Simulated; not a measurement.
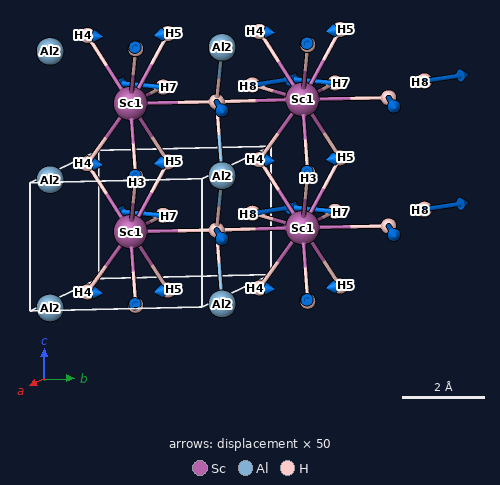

A relaxation of solid ScAlH6 (built on the LaYMg6-38 type type). The starting structure is drawn; blue arrows show the displacements (the part carried along by the change of the cell is left out), magnified 50 times.

The picture is a ball-and-stick view of the cell of the calculation, reduced to other axes, repeated 1 × 2 × 2 with one cell outlined, seen slightly off an axis. Lengths and directions refer to the drawn axes.

Computed with DFT, r2SCAN+rVV10, plane waves, PAW. Set-up: plane-wave cutoff 500 eV; k-point mesh 8 × 6 × 6; occupations fermi dirac; smearing width 0.03 eV; no spin polarisation; cell and atoms relaxed; force threshold 0.01 eV/Å; at most 120 steps.

**Which element moves most?**

Hydrogen: up to 0.028 Å, against 0.000 Å for scandium.

**What did the optimiser do to the structure, and how much energy did it gain?**

The largest moves relative to the cell, 0.028 Å, are those of H atoms. Sc and Al stay in place. The volume changes by +1.1 %, with a = b 4.273 → 4.301 Å (+0.7 %), c 3.233 → 3.226 Å (−0.2 %). Near-neighbour distances that change, for instance: H–Sc 2.137 → 2.152 Å, Al–H 2.005 → 1.991 Å, Sc–Sc 3.233 → 3.226 Å. The space group stays P-6m2 (No. 187). The energy falls by 1.0 meV per atom in 4 accepted moves (6 points after the start). The largest force component goes from 0.13 to 0.0016 eV/Å. Pressure: 0.57 GPa at the start and 0.01 GPa at the end. The line search rejected the trial step at point 1 of the run, counted from 0. The SCF was repeated once at an unchanged geometry on a basis and grid sized afresh for the cell, which shifted the energy by less than 0.05 meV per atom at most. Cost: 32 s on 4 threads of Arm Neoverse V1, with other jobs on the host, peak memory 0.6 GiB.
